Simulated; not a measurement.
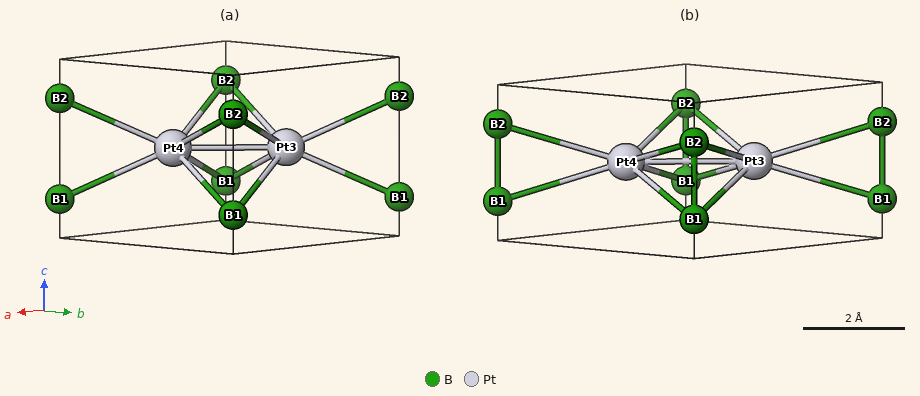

The structure of a crystal of BPt (a generated structure, set up in P6/mmm) (coarse preliminary run) before (left) and after (right) a relaxation, at one scale.

A ball-and-stick model of the cell of the calculation, seen from a free direction.

The calculation used DFT PBE, scalar-relativistic, plane waves, PAW. Set-up: plane-wave cutoff 420 eV; k-point mesh 6 × 6 × 6; occupations gaussian; smearing width 0.1 eV; no spin polarisation; cell and atoms relaxed; force threshold 0.04 eV/Å; at most 70 steps.

**Describe what moved and what it gained.**

The largest moves relative to the cell, 0.11 Å, are those of B1 and B2. B2 goes along −c. Pt stays in place. The drawn cell changes as follows: a = b 3.891 → 4.405 Å (+13.2 %), c 3.603 → 3.138 Å (−12.9 %); the volume changes by +11.6 %. Among the contacts that change: B1–B2 2.030 → 1.555 Å, Pt3–Pt4 2.246 → 2.543 Å, B1–Pt3 2.465 → 2.659 Å, B1–B2 (another image) 1.573 → 1.583 Å. New near contacts form: B1–B2 (2.03 → 1.55 Å). The space group stays P6/mmm (No. 191). Over 8 accepted moves (10 points after the start) the energy falls by 695 meV per atom. The largest force component goes from 2.4 to 0.014 eV/Å. The pressure goes from 52.72 to 0.07 GPa. The SCF was repeated twice at an unchanged geometry on a basis and grid sized afresh for the cell, which shifted the energy by 6.6 meV per atom at most. The run took 23 s on 1 thread of Intel(R) Xeon(R) Platinum 8259CL CPU @ 2.50GHz (Skylake/Cascade Lake) (shared host), peak memory 0.42 GiB.
